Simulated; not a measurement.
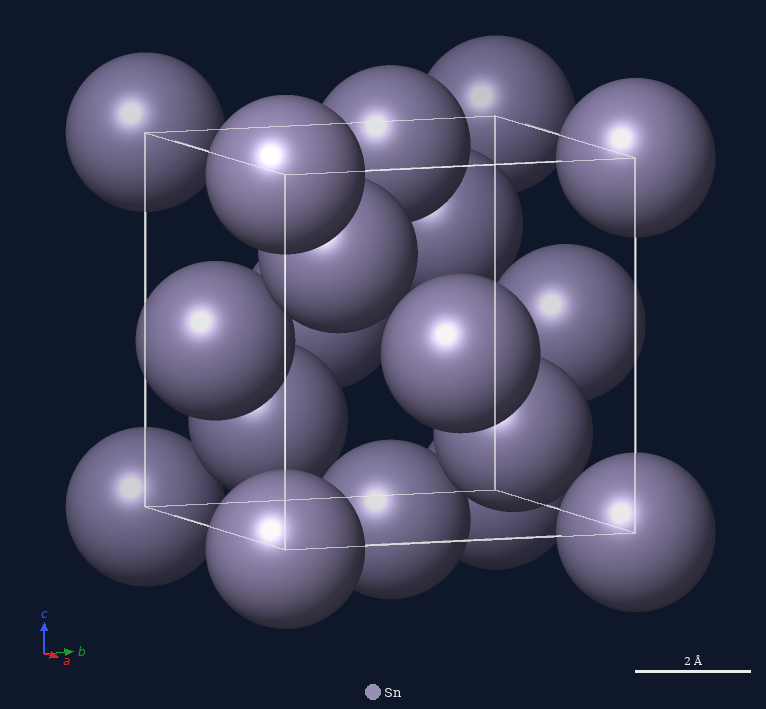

View slightly off an axis, drawn as a space-filling model. Thin lines show the conventional unit cell, with boundary atoms drawn in all their periodic places.

Sn, diamond, space group Fd-3m (No. 227), a = 6.569 Å, b = 6.569 Å, c = 6.569 Å, α = 90.00°, β = 90.00°, γ = 90.00°. The cell started as a structure type filled with this element by a generator (whether the element takes this form wasn't checked). Earlier steps of the study may have refined or changed the cell and positions. An electronic-structure calculation with the program was run on it.

This one geometry was computed with an electronic-structure code (DFT, plane waves, PAW) at three levels of theory: LDA, PBE with spin-orbit coupling and PBE. It was relaxed beforehand with r2SCAN.

**Which level gives the highest pressure at this volume, and what does that say about its equilibrium volume?**

Highest: PBE with spin-orbit coupling (1.5 GPa) and PBE (1.6 GPa), which points to the largest equilibrium volume. Lowest, with the smallest volume: LDA (-1.7 GPa). Levels within 0.5 GPa of each other can't be told apart.

**How does the band gap change with the level of theory?**

All levels give a metal.

**Collect the results in a table.**

| level | cutoff (eV) | k-mesh of the run's cell | gap (eV) | pressure (GPa) |
| --- | --- | --- | --- | --- |
| LDA | 420 | 6×6×6 | metal | -1.7 |
| PBE with spin-orbit coupling | 420 | 6×6×6 | metal | 1.5 |
| PBE | 420 | 6×6×6 | metal | 1.6 |

Gaps are taken on the k-mesh, the band path or extra points of each run.

Timing: 3 timed runs behind this (inputs of 2 atoms) took 0.71 to 3.2 s of wall time each, on 4 threads of Intel Xeon Platinum 8375C (Ice Lake). For example: LDA single point, 0.71 s; PBE band structure, 0.94 s. Launch command: `dft run input.yaml --threads 4 --pin off --max-ram 7372MiB --backend cpu --events-out ev --progress --plain --runs-dir out`. Each time covers all that its run computed. The hosts were shared, and the program was a development build.
